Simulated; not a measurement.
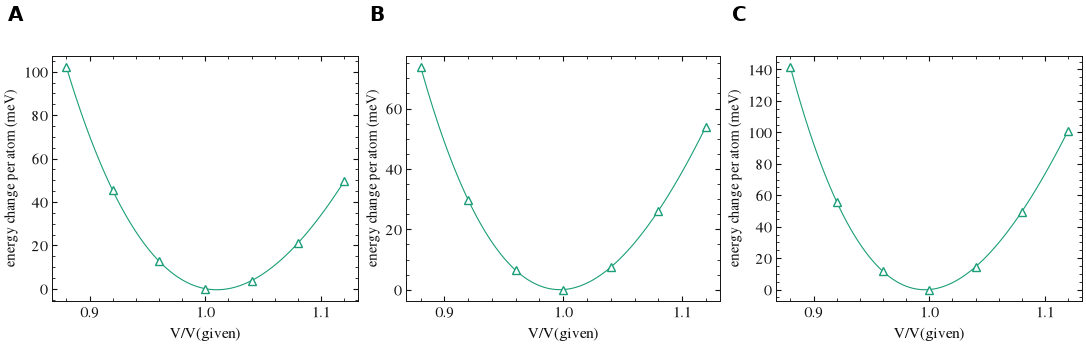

Each panel shows the energy change per atom against V/V(given) for one of these solids: Co, P6_3/mmc (No. 194), 10.4 Å³/atom; P, P6/mmm (No. 191), 14.4 Å³/atom; Sb, Pm-3m (No. 221), 30.0 Å³/atom.

Computed with an electronic-structure code: plane-wave DFT, scalar-relativistic PAW made under PBE with cores redone for the functional, no dispersion; the given relaxed cell is scaled uniformly, energy at zero smearing counts from the unscaled cell, pressure at the given Fermi-Dirac smearing is positive in compression. Level: PBE, no spin polarisation.

Match the panels to the solids.

Answer. A is Sb (energy change per atom from 0 meV to 102 meV, V0 30.26 Å³/atom, B0 52.7 GPa); B is P (energy change per atom from 0.00 meV to 73.74 meV, V0 14.36 Å³/atom, B0 96.6 GPa); C is Co (energy change per atom from 0 meV to 142 meV, V0 10.31 Å³/atom, B0 255 GPa).

For Co, limits of the calculation: held non-magnetic: a magnetic state may lie lower.

Time and hardware: 21 timed runs behind this (PBE equation of state) needed 1.4 to 20 s of wall time each (median 8.2 s), on one thread of Intel Xeon Platinum 8259CL (Skylake/Cascade Lake). The hosts were shared, so the times are rough. The program was a development build.
